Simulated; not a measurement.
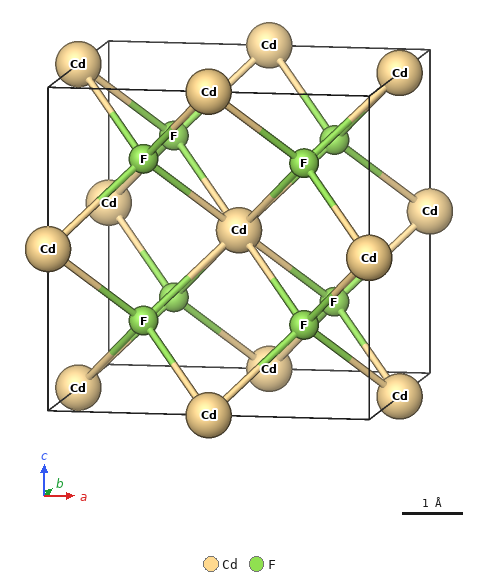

Normal modes of solid CdF$_{2}$ (a generated structure), space group Fm-3m (No. 225), at the zone centre. The picture is a ball-and-stick view of the conventional cell (4 times the calculation's cell), seen slightly off an axis. Lengths and directions refer to the drawn axes.

Computed with an electronic-structure code, DFT PBE, scalar-relativistic, plane waves, PAW.

Input
```yaml
crystal:
  lattice:
    - [0.0, 2.7407496316, 2.7407496316]
    - [2.7407496316, 0.0, 2.7407496316]
    - [2.7407496316, 2.7407496316, 0.0]
  atoms:
    - { symbol: Cd, position: [0.5, 0.5, 0.5] }
    - { symbol: F, position: [0.25, 0.25, 0.25] }
    - { symbol: F, position: [0.75, 0.75, 0.75] }
basis:
  ecutwfc: 420
kpoints:
  mp_grid: { grid: [8, 8, 8] }
hamiltonian:
  xc: pbe
scf:
  occupations: { method: fixed }
output:
  eigenvalues: true
phonons:
  method: dfpt
  dielectric: true
  rigid_motions: translations
  eigenvectors: true
  qmesh: [2, 2, 2]
  temperatures: { t_max: 1000, t_step: 100 }
  qpath:
    path:
      - [[0.0, 0.0, 0.0], [0.5, 0.0, 0.5], [0.625, 0.25, 0.625]]
      - [[0.375, 0.375, 0.75], [0.0, 0.0, 0.0], [0.5, 0.5, 0.5], [0.5, 0.25, 0.75], [0.5, 0.0, 0.5]]
    npoints: 8
```

Command:
```bash
dft run input.yaml --threads 1 --pin off --max-ram 2560MiB --backend cpu --events-out ev --progress --plain --runs-dir out
```

Frequencies are those without the non-analytic (LO–TO) term.

Which optical modes does it have, at what frequencies, and is it stable there?

The calculation's cell holds 3 atoms, so there are 6 optical modes, in 2 levels. The optical modes span T₁u + T₂g. No level is unstable.

| level | symmetry | frequency (cm⁻¹) | activity |
| --- | --- | --- | --- |
| 1 | T₁u | 193 | infrared-active |
| 2 | T₂g | 285 | Raman-active |

The displacement patterns (one member of each degenerate set):

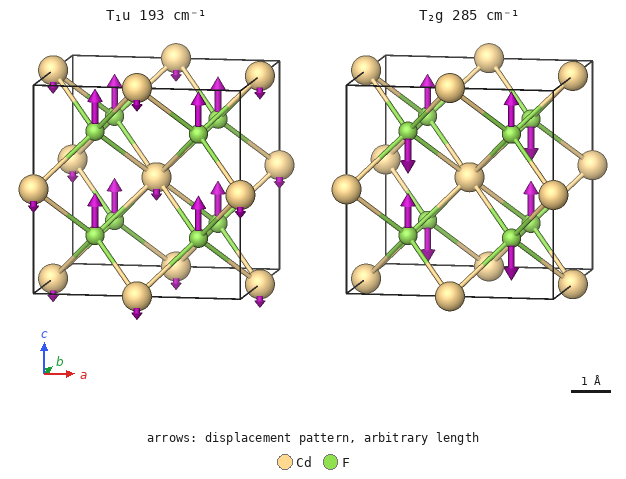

The PBE phonon run behind this took 3.2 min on one thread of Arm Neoverse N1, with a peak memory of 0.6 GiB. The host was shared with other jobs. The program was a development build.
